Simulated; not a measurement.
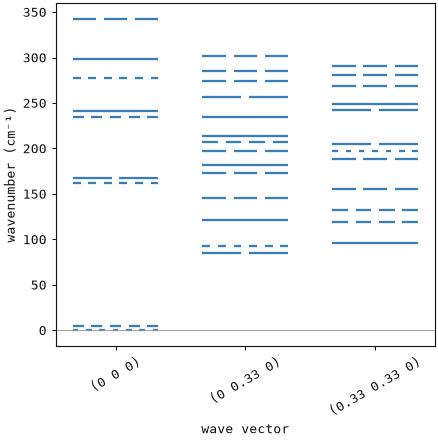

How it was computed, with an electronic-structure code: harmonic phonon frequencies at the irreducible points of a q mesh with atoms at rest in the given cell, q in fractions of the reciprocal cell vectors, no long-range term at q = 0, imaginary frequencies are negative, the first points where there are many; plane waves with PAW datasets. Level: PBE, no spin polarisation.

```
      setting            value
  wave cutoff           420 eV
       k mesh          12×12×1
  occupations            fixed
     pressure            0 GPa
phonon method  linear response
       q mesh            3×3×1
```

The given structure:
```xyz
12
Lattice="3.3206 0.0000 0.0000 -1.6603 2.8758 0.0000 0.0000 0.0000 30.3477" Properties=species:S:1:pos:R:3 pbc="T T T"
Mo    0.0000    1.9172   15.1738
Mo    1.6603    0.9586   22.7455
Mo    1.6603    0.9586    7.6022
W     0.0000    1.9172    0.0000
Se    0.0000    1.9172   21.0766
Se    0.0000    1.9172    5.9334
Se    1.6603    0.9586   13.5050
Se    1.6603    0.9586   28.6694
Se    0.0000    1.9172   24.4143
Se    0.0000    1.9172    9.2710
Se    1.6603    0.9586   16.8427
Se    1.6603    0.9586    1.6783
```

**Figure.** Phonon frequencies at several wave vectors (in fractions of the reciprocal vectors of the given cell) for Mo₃WSe₈, space group P-6m2 (No. 187) (cell built by us, not taken from a database). Imaginary frequencies are drawn as negative.

No frequency is imaginary, so the structure is stable to these displacements at the wave vectors computed. The highest mode among the wave vectors computed lies at 343.1 cm⁻¹, at (0 0 0) (at the zone centre itself the field of polar modes is left out).

Input of the run:
```
crystal:
  lattice:
    - [3.3206358317, 0.0, 0.0]
    - [-1.6603179158, 2.8757549869, 0.0]
    - [0.0, 0.0, 30.3476775545]
  atoms:
    - { symbol: Mo, position: [0.3333333333, 0.6666666667, 0.5] }
    - { symbol: Mo, position: [0.6666666667, 0.3333333333, 0.7494963788] }
    - { symbol: Mo, position: [0.6666666667, 0.3333333333, 0.2505036212] }
    - { symbol: W, position: [0.3333333333, 0.6666666667, 0.0] }
    - { symbol: Se, position: [0.3333333333, 0.6666666667, 0.6945059966] }
    - { symbol: Se, position: [0.3333333333, 0.6666666667, 0.1955137942] }
    - { symbol: Se, position: [0.6666666667, 0.3333333333, 0.4450097185] }
    - { symbol: Se, position: [0.6666666667, 0.3333333333, 0.9446980038] }
    - { symbol: Se, position: [0.3333333333, 0.6666666667, 0.8044862058] }
    - { symbol: Se, position: [0.3333333333, 0.6666666667, 0.3054940034] }
    - { symbol: Se, position: [0.6666666667, 0.3333333333, 0.5549902815] }
    - { symbol: Se, position: [0.6666666667, 0.3333333333, 0.0553019962] }
basis:
  ecutwfc: 420
kpoints:
  mp_grid: { grid: [12, 12, 1] }
hamiltonian:
  xc: pbe
scf:
  occupations: { method: fixed }
output:
  eigenvalues: true
phonons:
  method: dfpt
  dielectric: true
  rigid_motions: translations
  qmesh: [3, 3, 1]
  temperatures: { t_max: 1000, t_step: 100 }
  qpath:
    path:
      - [[0.0, 0.0, 0.0], [0.5, 0.0, 0.0], [0.33333333, 0.33333333, 0.0], [0.0, 0.0, 0.0], [0.0, 0.0, 0.5], [0.5, 0.0, 0.5], [0.33333333, 0.33333333, 0.5], [0.0, 0.0, 0.5]]
      - [[0.5, 0.0, 0.5], [0.5, 0.0, 0.0]]
      - [[0.33333333, 0.33333333, 0.5], [0.33333333, 0.33333333, 0.0]]
    npoints: 8
```

Launched with:
```bash
dft run input.yaml --threads 4 --pin off --max-ram 8192MiB --backend cpu --events-out ev --progress --plain --runs-dir out
```

The PBE phonon run behind this took 24 min on 4 threads of AMD EPYC 9R45 (Zen 5), with a peak memory of 5.4 GiB. The host was shared, so the time is rough. The program was a development build.
